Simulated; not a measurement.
**6-layer honeycomb SiC (AA') in a perpendicular field**

Wanted: the out-of-plane response of the 6-layer honeycomb SiC (AA'). A positive field points along +c.

Method: plane-wave DFT, PBE-D3(BJ), built-in PAW.

### Step 1. Starting point

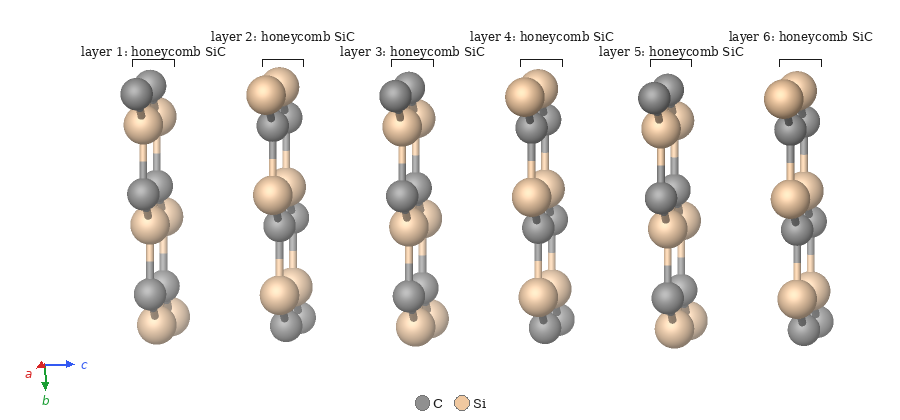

The cell as given, from the side, with the c axis across the page (carbon grey, silicon light orange). 2×3×1 cells are drawn.

The cell holds 12 atoms: 6 C and 6 Si. Cell: a = 3.100 Å, b = 3.100 Å, c = 64.450 Å, α = 90.0°, β = 90.0°, γ = 120.0°. Regions: layer 1: honeycomb SiC, 2 atoms (1 C and 1 Si); layer 2: honeycomb SiC, 2 atoms (1 C and 1 Si); layer 3: honeycomb SiC, 2 atoms (1 C and 1 Si); layer 4: honeycomb SiC, 2 atoms (1 C and 1 Si); layer 5: honeycomb SiC, 2 atoms (1 C and 1 Si); layer 6: honeycomb SiC, 2 atoms (1 C and 1 Si). Vacuum lies along c.

Coordinates:

```cif
data_structure
_symmetry_space_group_name_H-M 'P 1'
_symmetry_Int_Tables_number 1
_cell_length_a 3.1000
_cell_length_b 3.1000
_cell_length_c 64.4500
_cell_angle_alpha 90.000
_cell_angle_beta 90.000
_cell_angle_gamma 120.000
_cell_volume 536.39
loop_
_atom_site_label
_atom_site_type_symbol
_atom_site_fract_x
_atom_site_fract_y
_atom_site_fract_z
_atom_site_occupancy
C1 C 0.66667 0.33333 0.37005 1
Si2 Si 0.33333 0.66667 0.37005 1
C3 C 0.33333 0.66667 0.42203 1
Si4 Si 0.66667 0.33333 0.42203 1
C5 C 0.66667 0.33333 0.47401 1
Si6 Si 0.33333 0.66667 0.47401 1
C7 C 0.33333 0.66667 0.52599 1
Si8 Si 0.66667 0.33333 0.52599 1
C9 C 0.66667 0.33333 0.57797 1
Si10 Si 0.33333 0.66667 0.57797 1
C11 C 0.33333 0.66667 0.62995 1
Si12 Si 0.66667 0.33333 0.62995 1
```

### Step 2. Relaxing the slab

The starting cell is a guess, so the in-plane lattice and the atoms are relaxed first, with the slab cut off from its images along the normal.

File input.yaml:

```yaml
crystal:
  lattice:
    - [3.1, 0.0, 0.0]
    - [-1.55, 2.6846787517, 0.0]
    - [0.0, 0.0, 64.4499999969]
  atoms:
    - { symbol: C, position: [0.6666666667, 0.3333333333, 0.3700543057] }
    - { symbol: Si, position: [0.3333333333, 0.6666666667, 0.3700543057] }
    - { symbol: C, position: [0.3333333333, 0.6666666667, 0.4220325834] }
    - { symbol: Si, position: [0.6666666667, 0.3333333333, 0.4220325834] }
    - { symbol: C, position: [0.6666666667, 0.3333333333, 0.4740108612] }
    - { symbol: Si, position: [0.3333333333, 0.6666666667, 0.4740108612] }
    - { symbol: C, position: [0.3333333333, 0.6666666667, 0.5259891388] }
    - { symbol: Si, position: [0.6666666667, 0.3333333333, 0.5259891388] }
    - { symbol: C, position: [0.6666666667, 0.3333333333, 0.5779674166] }
    - { symbol: Si, position: [0.3333333333, 0.6666666667, 0.5779674166] }
    - { symbol: C, position: [0.3333333333, 0.6666666667, 0.6299456943] }
    - { symbol: Si, position: [0.6666666667, 0.3333333333, 0.6299456943] }
  periodic: [true, true, false]
kpoints:
  mp_grid: { grid: [12, 12, 1] }
hamiltonian:
  xc: pbe
  dispersion: d3bj
scf:
  occupations: { method: fermi_dirac, width: 0.05 }
  convergence: { dr2_threshold: 1.0e-09 }
relax:
  f_tol: 0.004
  max_steps: 90
  cell: {}
output:
  write_potential: true
  write_density: true
  volumetric_format: npy
```

Command:

```
$ dft run input.yaml --threads 2 --pin off --max-ram 4096MiB --backend cpu --events-out ev --progress --plain --runs-dir out
```

Numbers of over 12 decimals in the logs are rounded to 6 here.

What it wrote:

```text
Warning: relax.cell: scf.convergence.dr2_threshold = 1e-9 eV is looser than the 1.67700235898e-10 eV advised for a relaxation that steers and ends on the stress (1e-10 eV for each atom of the cell: 12, times the square of relax.cell.stress_2d_tol = 0.05 N/m over 26.7 Å (the atoms' height at the walk's start and 5 Å past either face), 1.869e-2 GPa, over a crystal's default 0.05). What an SCF threshold leaves in a stress goes as its square root, and in the free energy as the threshold itself, and one threshold admits the most on a small cell: [figures from the program's tests cut] Set scf.convergence.dr2_threshold to 1.67700235898e-10 eV or tighter. [rest of the remark cut]
Engine: dft, x86_64-unknown-linux-gnu
Pseudopotentials: kind: paw
Pseudopotential: C, paw, valence charge 4, recommended cutoff 420 eV (normal), C.paw
Pseudopotential: Si, paw, valence charge 4, recommended cutoff 420 eV (normal), Si.paw
Functional definition: PBE
  parameter kappa = 0.804
  parameter beta = 0.066725
  exchange = pbe_x(kappa = kappa, mu = beta*pi^2/3)
  correlation = pbe_c(beta = beta)
Crystal: 12 atoms, lattice volume = 536.385 Å³
Basis set: ecut = 420 eV, 10427 PW (Γ), exchange–correlation on 48×48×864 points (8 copies of the dense FFT grid, shifted against one another)
Bands: 36, of which v1, the nominal top of the filled ones, is band 24 counted from 1 (23 counted from 0)
Symmetry: 12 space group operations
Space group: P-3m1 (ITA 164), of the structure as read, at distance tolerance 8.1e-5 Å
k-points: 19 of 144
Non-local potential: C, projectors of the file, l = 0: 2, l = 1: 2, l = 2: 1
Non-local potential: Si, projectors of the file, l = 0: 2, l = 1: 2, l = 2: 2
PAW form: soft (Blöchl's): semilocal exchange-correlation on the pseudo side does not see the compensation charge
PAW one-centre angular grid: C, 110 points (default); XC on 64 Gauss nodes
PAW one-centre angular grid: Si, 110 points (default); XC on 64 Gauss nodes
Initial density: superposition of atomic densities (neutral atoms: chi_scale 0, normalization atom), corrected by the library's trained network
Initial wavefunctions: pseudopotential atomic-orbital guess
Functional: x = pbe(κ = 0.804, μ = 0.219515), c = pbe(β = 0.066725)
SCF iter   1: F=—  HF=-5319.809590 eV  |F-HF|=—  |Δ(HF+E_count)|=         —  Δρ=1.70e-3  dr2=2.30e-2  ethr=1.77e-3  ⟨swp⟩=17.1  Hψ=6489  notcnv=0  defer=13
preconditioner: auto → Resta (q_TF=auto, 1.825 Å⁻¹)  ε∞=2.1  [insulator: Δε(μ)=2.022 eV  Ē_g=10.381 eV  σ=0.050 eV  W_gap=1.00  n_scr=36 (ndim 8)  ℏωp=11.1 eV  f_vac=0.670  D(μ)=0.00/eV (n_scr^D=0)  ε∞_Penn≈2.1  vacuum switching on, ρ_ref=7.8e-3 e/Å³]
SCF iter   2: F=—  HF=-5319.808756 eV  |F-HF|=—  |Δ(HF+E_count)|=   8.34e-4  Δρ=7.90e-4  dr2=4.23e-3  ethr=4.79e-5  ⟨swp⟩=3.7  Hψ=1752  notcnv=0  defer=101
SCF iter   3: F=—  HF=-5319.809372 eV  |F-HF|=—  |Δ(HF+E_count)|=   6.16e-4  Δρ=3.66e-4  dr2=1.32e-3  ethr=8.82e-6  ⟨swp⟩=2.9  Hψ=1057  notcnv=0  defer=101
SCF iter   4: F=—  HF=-5319.809703 eV  |F-HF|=—  |Δ(HF+E_count)|=   3.31e-4  Δρ=1.34e-4  dr2=7.01e-4  ethr=2.74e-6  ⟨swp⟩=3.8  Hψ=1323  notcnv=0  defer=101
SCF iter   5: F=—  HF=-5319.809606 eV  |F-HF|=—  |Δ(HF+E_count)|=   9.73e-5  Δρ=3.43e-5  dr2=5.68e-6  ethr=1.46e-6  ⟨swp⟩=2.7  Hψ=928  notcnv=0  defer=101
SCF iter   6: F=—  HF=-5319.809629 eV  |F-HF|=—  |Δ(HF+E_count)|=   2.33e-5  Δρ=1.39e-5  dr2=2.29e-6  ethr=1.18e-8  ⟨swp⟩=3.5  Hψ=1511  notcnv=0  defer=101
SCF iter   7: F=—  HF=-5319.809751 eV  |F-HF|=—  |Δ(HF+E_count)|=   1.22e-4  Δρ=3.64e-6  dr2=1.67e-7  ethr=4.76e-9  ⟨swp⟩=3.1  Hψ=1182  notcnv=0  defer=107
SCF iter   8: F=—  HF=-5319.809751 eV  |F-HF|=—  |Δ(HF+E_count)|=   4.66e-9  Δρ=1.18e-6  dr2=7.14e-9  ethr=3.47e-10  ⟨swp⟩=3.2  Hψ=1308  notcnv=0  defer=107
SCF iter   9: F=-5319.809751 eV  HF=-5319.809751 eV  |F-HF|=3.86e-10  |Δ(HF+E_count)|=   9.71e-9  Δρ=3.81e-7  dr2=9.23e-10  ethr=2.08e-12  ⟨swp⟩=11.9  Hψ=5327  notcnv=0
SCF 1 converged in 9 iterations: F = -5319.809751 eV  dr2 = 9.23e-10
  greatest PAW one-centre occupation: 0.652 electrons in one spin orbital (limit 2), on the C atom at site 6 (counted from 0), in its partial waves of l = 0
relax step   1: F+E_penalty+E_count = -5319.80975132 eV  Δ(F+E_penalty+E_count) = +0.000e0 eV  max|allowed force component| = 2.457e-1 eV/Å  Δτ_max = 0.0000 Å  P = -4.405 N/m  Ω = 536.385 Å³  fix = [c, alpha, beta]  reactions: c -0.000 N/m  (9 SCF iters, accepted)
Crystal: 12 atoms, lattice volume = 534.652 Å³
Basis set: ecut = 420 eV, 10367 PW (Γ), exchange–correlation on 48×48×864 points (8 copies of the dense FFT grid, shifted against one another)
Initial density: handed on by an earlier stage of this run
Initial wavefunctions: those handed on with the density
iter 1 solved again at ethr=1.17e-3 eV; its pass at ethr=3.10e-3 eV (dr2=5.64e-1 eV) is discarded
SCF iter   1: F=—  HF=-5320.038784 eV  |F-HF|=—  |Δ(HF+E_count)|=         —  Δρ=9.38e-3  dr2=5.86e-1  ethr=1.17e-3  ⟨swp⟩=2.3  Hψ=5137  notcnv=0  defer=2
preconditioner: auto → Resta (q_TF=auto, 1.826 Å⁻¹)  ε∞=2.1  [insulator: Δε(μ)=1.980 eV  Ē_g=10.453 eV  σ=0.050 eV  W_gap=1.00  n_scr=36 (ndim 8)  ℏωp=11.1 eV  f_vac=0.680  D(μ)=0.00/eV (n_scr^D=0)  ε∞_Penn≈2.1  vacuum switching on, ρ_ref=7.9e-3 e/Å³]
SCF iter   2: F=—  HF=-5319.891664 eV  |F-HF|=—  |Δ(HF+E_count)|=   1.47e-1  Δρ=3.54e-3  dr2=7.93e-2  ethr=1.17e-3  ⟨swp⟩=3.8  Hψ=1652  notcnv=0  defer=28
SCF iter   3: F=—  HF=-5319.883628 eV  |F-HF|=—  |Δ(HF+E_count)|=   8.04e-3  Δρ=1.64e-3  dr2=1.85e-2  ethr=1.65e-4  ⟨swp⟩=3.6  Hψ=1622  notcnv=0  defer=47
SCF iter   4: F=—  HF=-5319.885297 eV  |F-HF|=—  |Δ(HF+E_count)|=   1.67e-3  Δρ=6.40e-4  dr2=1.28e-2  ethr=3.85e-5  ⟨swp⟩=3.1  Hψ=1355  notcnv=0  defer=65
SCF iter   5: F=—  HF=-5319.883942 eV  |F-HF|=—  |Δ(HF+E_count)|=   1.35e-3  Δρ=2.71e-4  dr2=4.18e-4  ethr=2.66e-5  ⟨swp⟩=2.6  Hψ=1013  notcnv=0  defer=64
SCF iter   6: F=—  HF=-5319.884110 eV  |F-HF|=—  |Δ(HF+E_count)|=   1.68e-4  Δρ=1.15e-4  dr2=1.25e-4  ethr=8.71e-7  ⟨swp⟩=3.1  Hψ=1341  notcnv=0  defer=67
SCF iter   7: F=—  HF=-5319.884098 eV  |F-HF|=—  |Δ(HF+E_count)|=   1.17e-5  Δρ=2.91e-5  dr2=5.56e-6  ethr=2.61e-7  ⟨swp⟩=3.3  Hψ=1178  notcnv=0  defer=67
SCF iter   8: F=—  HF=-5319.884065 eV  |F-HF|=—  |Δ(HF+E_count)|=   3.35e-5  Δρ=1.19e-5  dr2=2.48e-6  ethr=1.16e-8  ⟨swp⟩=3.1  Hψ=1328  notcnv=0  defer=67
SCF iter   9: F=—  HF=-5319.884187 eV  |F-HF|=—  |Δ(HF+E_count)|=   1.22e-4  Δρ=5.16e-6  dr2=4.25e-7  ethr=5.16e-9  ⟨swp⟩=2.5  Hψ=1041  notcnv=0  defer=68
[...]
relax step  22: F+E_penalty+E_count = -5320.65188486 eV  Δ(F+E_penalty+E_count) = -2.113e-4 eV  max|allowed force component| = 2.725e-3 eV/Å  Δτ_max = 0.0051 Å  P = +0.024 N/m  Ω = 549.733 Å³  energy of the carried Pulay correction = -5.132e-3 eV  fix = [c, alpha, beta]  reactions: c +0.000 N/m  (9 SCF iters, accepted)
relax step  23: F+E_penalty+E_count = -5320.65810935 eV  Δ(F+E_penalty+E_count) = -6.224e-3 eV  max|allowed force component| = 2.827e-3 eV/Å  Δτ_max = 0.0000 Å  P = +0.179 N/m  Ω = 549.733 Å³  fix = [c, alpha, beta]  reactions: c +0.000 N/m  stress off target by 1.79e-1 N/m on what of the cell is left free  SCF on the basis re-selected at this cell (its energy is not comparable with the rows above)  (7 SCF iters)
relax step  24: F+E_penalty+E_count = -5320.65805289 eV  Δ(F+E_penalty+E_count) = +5.646e-5 eV  max|allowed force component| = 6.507e-4 eV/Å  Δτ_max = 0.0013 Å  P = +0.003 N/m  Ω = 549.932 Å³  energy of the carried Pulay correction = -7.815e-5 eV  fix = [c, alpha, beta]  reactions: c +0.000 N/m  (7 SCF iters, accepted)
iter 1 solved again at ethr=1.94e-7 eV; its pass at ethr=3.10e-3 eV (dr2=9.29e-5 eV) is discarded
SCF iter   1: F=—  HF=-5320.658135 eV  |F-HF|=—  |Δ(HF+E_count)|=         —  Δρ=2.69e-6  dr2=3.08e-8  ethr=1.94e-7  ⟨swp⟩=6.8  Hψ=11248  notcnv=0  defer=3
eigensolver tolerance schedule: the retry pair's looser diagonalisation over-reported the residual by 3014.71 of it (diagonalisation noise at 0.23 of the residual, at the tolerance the schedule requests for it); recorded, not acted on — ethr = c·dr2/N_el stays at c = 1.0e-1
preconditioner: auto → Resta (q_TF=auto, 1.817 Å⁻¹)  ε∞=1.9  [insulator: Δε(μ)=1.037 eV  Ē_g=11.257 eV  σ=0.050 eV  W_gap=1.00  n_scr=36 (ndim 8)  ℏωp=11.0 eV  f_vac=0.742  D(μ)=0.00/eV (n_scr^D=0)  ε∞_Penn≈1.9  vacuum switching on, ρ_ref=9.2e-3 e/Å³]
SCF iter   2: F=—  HF=-5320.658117 eV  |F-HF|=—  |Δ(HF+E_count)|=   1.74e-5  Δρ=1.69e-6  dr2=5.43e-8  ethr=6.42e-11  ⟨swp⟩=6.2  Hψ=2705  notcnv=0
SCF iter   3: F=—  HF=-5320.658118 eV  |F-HF|=—  |Δ(HF+E_count)|=   6.33e-7  Δρ=1.14e-6  dr2=5.85e-9  ethr=6.42e-11  ⟨swp⟩=2.3  Hψ=870  notcnv=0
SCF iter   4: F=—  HF=-5320.658118 eV  |F-HF|=—  |Δ(HF+E_count)|=   1.70e-7  Δρ=8.32e-7  dr2=3.50e-9  ethr=1.22e-11  ⟨swp⟩=2.9  Hψ=1195  notcnv=0
iter 5 met the thresholds in force, and the SCF goes on: an eigenvalue changes by 1.49 meV, over its tolerance of 1.08 meV (output.eigenvalues, Limitations)
SCF iter   5: F=-5320.658119 eV  HF=-5320.658119 eV  |F-HF|=2.70e-7  |Δ(HF+E_count)|=   1.01e-6  Δρ=3.61e-7  dr2=6.22e-10  ethr=2.08e-12  ⟨swp⟩=21.6  Hψ=7066  notcnv=0
SCF iter   6: F=-5320.658119 eV  HF=-5320.658119 eV  |F-HF|=1.52e-9  |Δ(HF+E_count)|=   2.69e-7  Δρ=8.39e-8  dr2=6.30e-11  ethr=1.30e-12  ⟨swp⟩=13.9  Hψ=5536  notcnv=0
SCF 25 converged in 6 iterations: F = -5320.658119 eV  dr2 = 6.30e-11
relax step  25: F+E_penalty+E_count = -5320.65811936 eV  Δ(F+E_penalty+E_count) = -6.647e-5 eV  max|allowed force component| = 6.593e-4 eV/Å  Δτ_max = 0.0000 Å  P = +0.003 N/m  Ω = 549.932 Å³  fix = [c, alpha, beta]  reactions: c +0.000 N/m  stress off target by 3.24e-3 N/m on what of the cell is left free  SCF on the basis re-selected at this cell (its energy is not comparable with the rows above)  (6 SCF iters)
basis re-selected at this cell: Δ(F+E_penalty+E_count) = -6.647e-5 eV, ΔP = +0.001 N/m vs the last step (what re-selecting the basis moved, of the pressure what is left beyond the Pulay correction that the steps carried, after the strain that the cell walked since its last selection, with what the two solves' SCF thresholds leave and, on support functions, any second-order correction that the steps lacked; it is no m [...]
WARN: The output density's exchange-correlation potential varies sharply where the density is thin. Do not read a vacuum level from v_tot or v_xc, or from such a field of the output density. On a cell that repeats whose density bears no net charge and no dipole along the vacuum's axis use v_es (v_loc + v_h of the components); under efield.dipole_correction with no amplitude use v_es + v_field, which holds any externa [...]
SCF converged after 6 iterations
an eigenvalue changed by more than its tolerance at an iteration that met the thresholds in force, so the SCF went on 1 time: the last check found none over its tolerance
Free energy (F): -5320.658119 eV
Harris-Foulkes:  -5320.658119 eV  (|F-HF|=1.52e-9)
Internal energy: -5320.658115 eV  (E = F + TS)
E sigma→0 (E₀):  -5320.658117 eV
Entropy (-TS):   -0.000004 eV (-0.000 meV/atom)
Fermi energy:    -4.020475 eV
--- Per-component energies (eV) ---
  E_band       = -556.324493
  E_kinetic    = 811.392387
  E_local      = -273425.124042  (includes V_loc(G=0)·N_el)
  E_nonlocal   = 310.308284
  E_hartree    = 136227.294155
  E_xc         = -630.578919
  E_vxc        = -652.810531  (∫ρ·V_xc dr)
  E_paw        = -3671.826055  (= ΣΔE_a)
  E_vpaw       = -54.677753  (= ΣTr[D̂ρ^β])
  E_aug_tail   = 0.000080  (compensation charges beyond the density's cutoff)
  E_ewald      = 135061.010701
  E_disp       = -3.134707  (pairwise vdW)
  E_smearing   = -0.000004  (= −TS)
  E_closure    = 0.000000  (closes the sum)
  Σ components = -5320.658119   (vs F -5320.658119, Δ=0.00e0)
--- Forces (eV/Å), atoms counted from 1 ---
  atom   1  C     -0.00000000     0.00000000     0.00016606
  atom   2  Si     0.00000000    -0.00000000    -0.00030210
  atom   3  C      0.00000000     0.00000000    -0.00023568
  atom   4  Si     0.00000000     0.00000000     0.00065931
  atom   5  C     -0.00000000     0.00000000     0.00053989
  atom   6  Si    -0.00000000    -0.00000000     0.00031852
  atom   7  C     -0.00000000    -0.00000000    -0.00053989
  atom   8  Si     0.00000000     0.00000000    -0.00031852
  atom   9  C      0.00000000    -0.00000000     0.00023568
  atom  10  Si    -0.00000000    -0.00000000    -0.00065931
  atom  11  C      0.00000000    -0.00000000    -0.00016606
  atom  12  Si     0.00000000     0.00000000     0.00030210
  max |Σ_I F_I| component: 1.30e-16 eV/Å
--- 2D stress c σ (N/m, compression-positive) ---
        0.003237       0.000000      -0.000000
       -0.000000       0.003237      -0.000000
       -0.000000      -0.000000       0.000000
  P = ½ c Tr σ = 0.0032 N/m
--- Band table (eV; the first three rows and the last of 19) ---
  k-point 0: bands = [... 20 lower, -6.6240, -6.6240, -6.1215, -4.7342, -1.6427, -1.5553, -0.8882, -0.8479, ... 8 higher]
  k-point 1: bands = [... 20 lower, -6.7693, -6.7061, -5.8876, -4.6406, -1.3261, -1.2601, -0.7267, -0.7008, ... 8 higher]
  k-point 2: bands = [... 20 lower, -7.0189, -6.9401, -5.6127, -4.5814, -1.5199, -1.4211, -0.8498, -0.6089, ... 8 higher]
  k-point 18: bands = [... 20 lower, -7.2572, -7.2572, -5.9646, -5.9646, -1.7530, -1.7530, -1.3773, -0.6834, ... 8 higher]
  the weakly bound empty levels are not read free of the cell's end (no_gap_told)
--- Relaxed structure (23 steps of the walk, 21 accepted, 2 SCFs on fresh bases) ---
  F+E_penalty+E_count = -5320.65811936 eV   max|allowed force component| = 6.593e-4 eV/Å   (the final SCF, on the basis selected at the relaxed cell)
  cell:  # Å, volume = 549.9321 Å³
    - [3.138902, 0, 0]
    - [-1.569451, 2.718369, 0]
    - [0, 0, 64.4499999969]
  atoms:
    - { symbol: C, position: [0.666667, 0.333333, 0.403821] }
    - { symbol: Si, position: [0.333333, 0.666667, 0.406080] }
    - { symbol: C, position: [0.333333, 0.666667, 0.440014] }
    - { symbol: Si, position: [0.666667, 0.333333, 0.438718] }
    - { symbol: C, position: [0.666667, 0.333333, 0.479964] }
    - { symbol: Si, position: [0.333333, 0.666667, 0.480237] }
    - { symbol: C, position: [0.333333, 0.666667, 0.520036] }
    - { symbol: Si, position: [0.666667, 0.333333, 0.519763] }
    - { symbol: C, position: [0.666667, 0.333333, 0.559986] }
    - { symbol: Si, position: [0.333333, 0.666667, 0.561282] }
    - { symbol: C, position: [0.333333, 0.666667, 0.596179] }
    - { symbol: Si, position: [0.666667, 0.333333, 0.593920] }
```

Run time: 5.7 min. Hardware: 2 threads of AMD EPYC 7R13 (Zen 3), shared host; peak memory 1 GiB; 11 min of CPU time.

Relaxation path (22 of 25):

```csv
step,energy less that of the first step (eV),largest force component (eV/Å),volume (Å³)
1,0.0000,0.2457,536.39
2,-0.0744,0.1393,534.65
3,-0.1534,0.1114,533.32
4,-0.2353,0.1248,534.31
6,-0.4262,0.2396,536.19
7,-0.5020,0.1312,539.80
8,-0.5739,0.1021,540.48
9,-0.6371,0.1994,539.53
10,-0.6985,0.0944,544.44
11,-0.7651,0.1087,539.52
12,-0.8039,0.2157,543.89
14,-0.8302,0.0639,549.18
15,-0.8344,0.1082,548.12
16,-0.8372,0.0995,548.64
17,-0.8305,0.1876,550.78
18,-0.8402,0.0777,549.05
19,-0.8387,0.1103,550.62
20,-0.8421,0.0161,549.64
22,-0.8421,0.0027,549.73
23*,-0.8484,0.0028,549.73
24,-0.8483,0.0007,549.93
25*,-0.8484,0.0007,549.93
```

Relaxation steps marked * repeat the geometry before them on a plane-wave basis chosen anew for their cell, so energy and pressure can jump there. Other such steps can lie between the rows shown. Relaxation steps 17, 19 were tried and not accepted.

The run keeps the 12 symmetry operations that it works with, so distortions that break them were not tested.

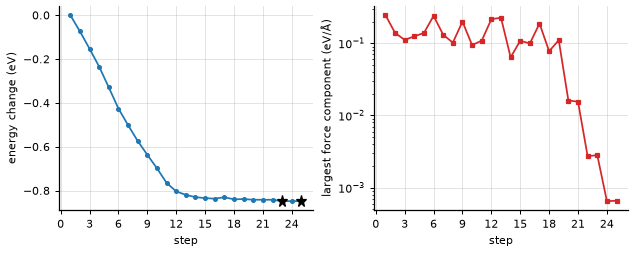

Energy and largest force along the relaxation. Stars mark steps on a basis chosen anew.

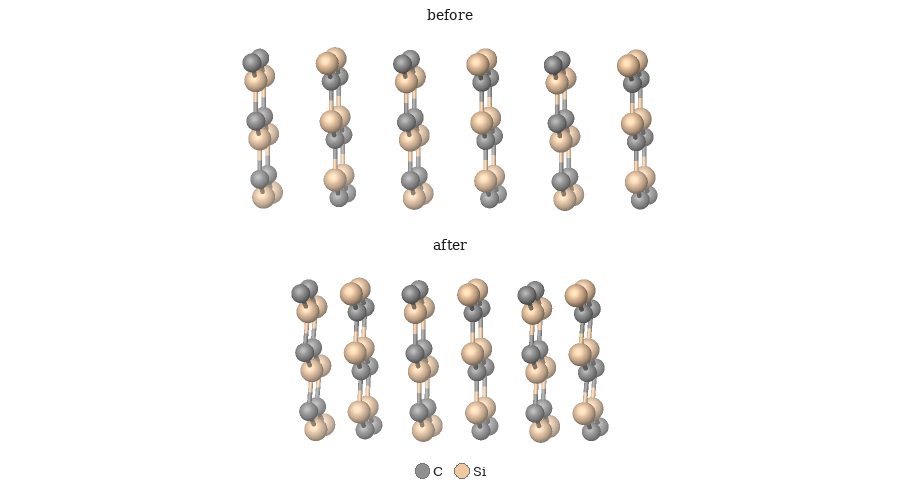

The structure before and after the relaxation, drawn at the same scale.

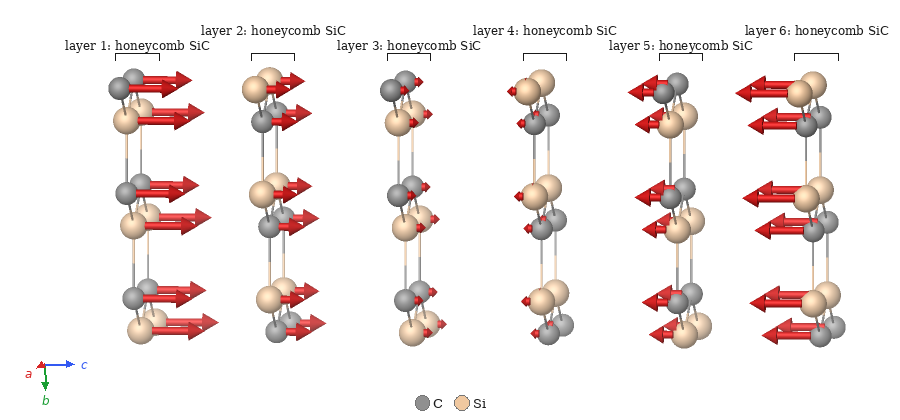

Displacements in the relaxation, scaled, measured against the changing cell; the longest in the cell stands for 2.32 Å. 2×3×1 cells are drawn.

```csv
cell as run,before,after,change
a (Å),3.100,3.139,+1.3 %
b (Å),3.100,3.139,+1.3 %
```

The atoms that moved most (Å, along periodic axes as changes of fractional coordinates times the final cell, across vacuum about the mean position):

```csv
atom,dx,dy,dz,length
Si2,0.000,0.000,2.322,2.322
Si12,0.000,0.000,-2.322,2.322
C1,0.000,0.000,2.176,2.176
C11,0.000,0.000,-2.176,2.176
C9,0.000,0.000,-1.159,1.159
C3,0.000,0.000,1.159,1.159
Si10,0.000,0.000,-1.075,1.075
Si4,0.000,0.000,1.075,1.075
```

The lattice constant a goes from 3.100 to 3.139 Å.

[end of part 1 of 2]

[Logs are printed without paths, hosts, clocks, repeated set-up lines and the standing remarks that a program may print on its own settings, such as how far it seeks lower states.]

[Hosts, paths, dates, database ids (printed as entryN), source tags and the programs' standing remarks are cut or masked in the printed files.]

[Maps of the electrostatic potential energy from the program leave out the sawtooth potential of an applied field or a dipole correction, so their vacuum need not be flat; planar profiles and work functions include it.]
